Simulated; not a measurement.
System Ga₂O₃ (space group R-3c, No. 167); source of the atomic positions: coordinates from a relaxation with DFT, PBEsol, plane waves, PAW; the starting structure was generated, so it need not be a known form of this composition.

```yaml
crystal:
  lattice:
    - [5.00032, 0.00000, 0.00000]
    - [-2.50016, 4.33040, 0.00000]
    - [0.00000, 0.00000, 13.44869]
  atoms:
    - { symbol: Ga, position: [0.00000, 0.00000, 0.85569] }
    - { symbol: Ga, position: [0.66667, 0.33333, 0.68902] }
    - { symbol: Ga, position: [0.33333, 0.66667, 0.81098] }
    - { symbol: Ga, position: [0.66667, 0.33333, 0.97765] }
    - { symbol: O, position: [0.69721, 0.00000, 0.75000] }
    - { symbol: O, position: [0.30279, 0.30279, 0.75000] }
    - { symbol: O, position: [0.63613, 0.66667, 0.91667] }
    - { symbol: O, position: [0.33333, 0.96946, 0.91667] }
    - { symbol: O, position: [0.03054, 0.36387, 0.91667] }
    - { symbol: O, position: [0.00000, 0.69721, 0.75000] }
    - { symbol: Ga, position: [0.66667, 0.33333, 0.18902] }
    - { symbol: Ga, position: [0.33333, 0.66667, 0.02235] }
    - { symbol: Ga, position: [0.00000, 0.00000, 0.14431] }
    - { symbol: Ga, position: [0.33333, 0.66667, 0.31098] }
    - { symbol: O, position: [0.36387, 0.33333, 0.08333] }
    - { symbol: O, position: [0.96946, 0.63613, 0.08333] }
    - { symbol: O, position: [0.30279, 0.00000, 0.25000] }
    - { symbol: O, position: [0.00000, 0.30279, 0.25000] }
    - { symbol: O, position: [0.69721, 0.69721, 0.25000] }
    - { symbol: O, position: [0.66667, 0.03054, 0.08333] }
    - { symbol: Ga, position: [0.33333, 0.66667, 0.52235] }
    - { symbol: Ga, position: [0.00000, 0.00000, 0.35569] }
    - { symbol: Ga, position: [0.66667, 0.33333, 0.47765] }
    - { symbol: Ga, position: [0.00000, 0.00000, 0.64431] }
    - { symbol: O, position: [0.03054, 0.66667, 0.41667] }
    - { symbol: O, position: [0.63613, 0.96946, 0.41667] }
    - { symbol: O, position: [0.96946, 0.33333, 0.58333] }
    - { symbol: O, position: [0.66667, 0.63613, 0.58333] }
    - { symbol: O, position: [0.36387, 0.03054, 0.58333] }
    - { symbol: O, position: [0.33333, 0.36387, 0.41667] }
```

Bonds are taken as Ga–O below 2.3 Å. Atoms with one bond or none are removed and atoms with two bonds are replaced by edges, until no such atom is left.

What net does this leave?

The result is a binodal (4,6)-connected, three-periodic net: O is a 4-connected node; Ga is a 6-connected node, in the ratio 3:2. It is the cor net, known from corundum. It is a single net, without interpenetration.

```tsv
node	links	point symbol	coordination sequence
O	4	4³·6³	4 16 26 66 70 150 136 264
Ga	6	4⁶·6⁹	6 13 39 46 105 101 204 178
```

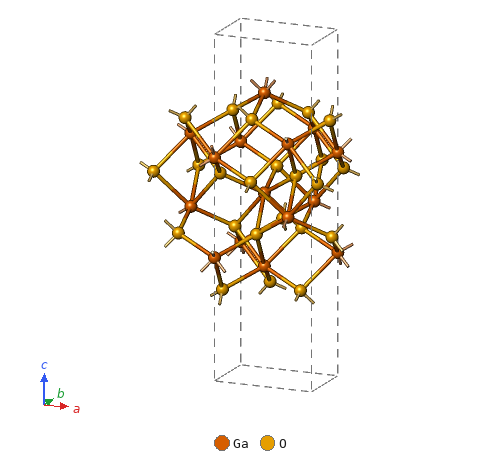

Nodes are coloured by topological kind. Edges to nodes outside the piece are drawn as stubs.

The PBEsol relaxation behind this (20 atoms in its input) took 3.4 min of wall time on one NVIDIA H100 GPU, with 2 threads of AMD EPYC 7R13 (Zen 3). The host was shared, so the time is rough. The program was a development build.
